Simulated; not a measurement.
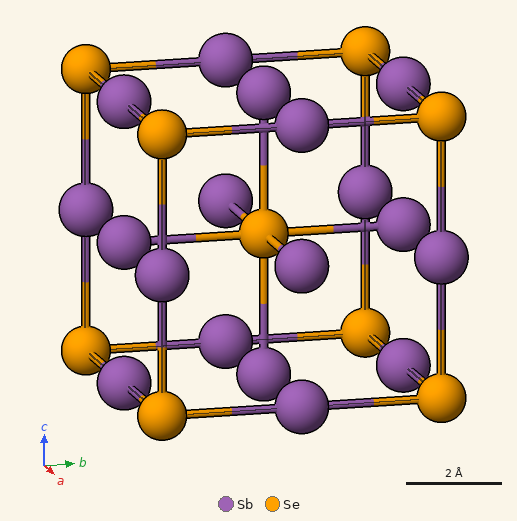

Figure: ball-and-stick view slightly off an axis. The parallelepiped is the conventional unit cell. Cell: a = 6.12 Å, b = 6.12 Å, c = 6.12 Å, α = 90.00°, β = 90.00°, γ = 90.00°.

Starting structure: a random cell made by a generator, so it need not be a real form of the compound. Earlier steps of the study may have refined or changed the cell and positions. An electronic-structure calculation with the program was run on it.

**State composition, symmetry and coordination.**

The formula is Sb3Se. The atoms follow space group Im-3m (No. 229); the Bravais lattice is body-centred cubic. It has 8 atoms to the cell (6 Sb, 2 Se). Sb is linked to two Se in a linear arrangement at about 3.1 Å. The neighbours of Se are six Sb in an octahedral arrangement at about 3.1 Å. The bonds build a three-dimensional framework.

Results below were computed with DFT r2SCAN, scalar-relativistic, plane waves, PAW; the settings were a kinetic-energy cutoff of 500 eV, k-points about 0.12 Å⁻¹ apart, Gaussian smearing of 0.1 eV, no spin polarisation.

**What is the electronic character?**

No gap: in this calculation bands cross the Fermi level.

**Predict the Bader charges.**

Sb +0.20 e; Se -0.61 e.

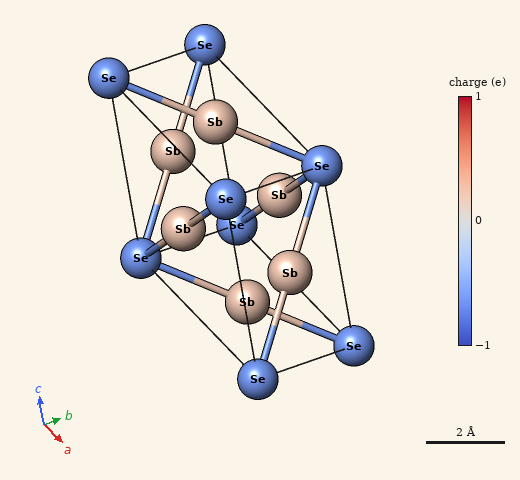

The atoms coloured by those charges. The run's cell of 4 atoms is drawn, so axes and origin can differ from the first picture.

**Is the structure relaxed at this level of theory?**

No. All forces vanish to within 0.01 eV/Å. The pressure is -1.1 GPa, so the cell would contract.

The r2SCAN single point behind this (4 atoms in its input) took 2.3 min of wall time on one thread of Arm Neoverse V1, with a peak memory of 0.88 GiB. The command was `dft run input.yaml --threads 1 --pin off --max-ram 2560MiB --backend cpu --events-out ev --progress --plain --runs-dir out`. The host was shared, so the time is rough. The program was a development build.
